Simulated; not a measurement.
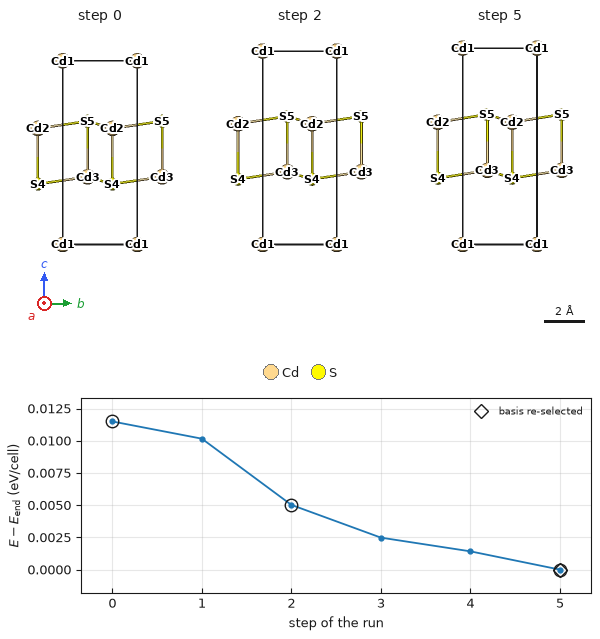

Frames of a relaxation of crystalline Cd₃S₂ (built on the A-type sesquioxide_164 type), marked on the history of the run. Style: ball-and-stick. Shown: the cell of the calculation, along the a axis.

Case: anti-A-type sesquioxide type (P-3m1, No. 164).

All numbers below come from DFT PBE, scalar-relativistic, plane waves, PAW. Set-up: plane-wave cutoff 420 eV; k-point mesh 12 × 12 × 4; occupations gaussian; smearing width 0.01 eV; no spin polarisation; cell and atoms relaxed; force threshold 0.01 eV/Å; at most 80 steps.

**Describe the path.**

The largest moves relative to the cell, 0.092 Å, are those of Cd2 and Cd3. Cd2 goes along −c. Largest moves by element: Cd 0.092 Å, S 0.083 Å. The drawn cell changes as follows: a = b 4.342 → 4.323 Å (−0.4 %), c 9.259 → 9.896 Å (+6.9 %); the volume changes by +6.0 %. Near-neighbour distances that change, for instance: Cd2–S4 2.804 → 2.822 Å, Cd2–S5 2.533 → 2.528 Å. The space group stays P-3m1 (No. 164). After 4 accepted moves (5 points after the start) the energy has fallen by 11.5 meV per cell of the calculation. Largest force component: 0.0023 eV/Å at the start, 0.0054 eV/Å at the end. The pressure goes from 0.13 to −0.02 GPa. The SCF was repeated once at an unchanged geometry on a basis and grid sized afresh for the cell, which shifted the energy by 1.4 meV per cell of the calculation at most. Energy changes below include the shifts from bases selected anew. From step 0 to 2: S atoms move most (0.08 Å), volume +3.8 %, energy −6.5 meV per cell of the calculation. From step 2 to 5: Cd atoms move most (0.02 Å), volume +2.1 %, energy −5.0 meV per cell of the calculation.

```csv
step,"E − E(0), meV/atom","largest force component, eV/Å","pressure, GPa","volume, Å³/atom",note
0,0.00,0.0023,0.13,30.228,
1,-0.27,0.0170,0.07,30.339,
2,-1.29,0.0897,0.52,31.373,
3,-1.80,0.0177,-0.17,32.263,
4,-2.02,0.0053,-0.01,32.040,
5,-2.30,0.0054,-0.02,32.040,"same geometry, new basis"
```

Cost: the PBE cell relaxation behind this (5 atoms in its input) took 65 s (wall time) on one thread of Intel Xeon 6975P-C (Granite Rapids), with a peak memory of 0.66 GiB. Launch command: `dft run input.yaml --threads 1 --pin off --max-ram 2560MiB --backend cpu --events-out ev --progress --plain --runs-dir out`. The host was shared with other jobs. The program was a development build.
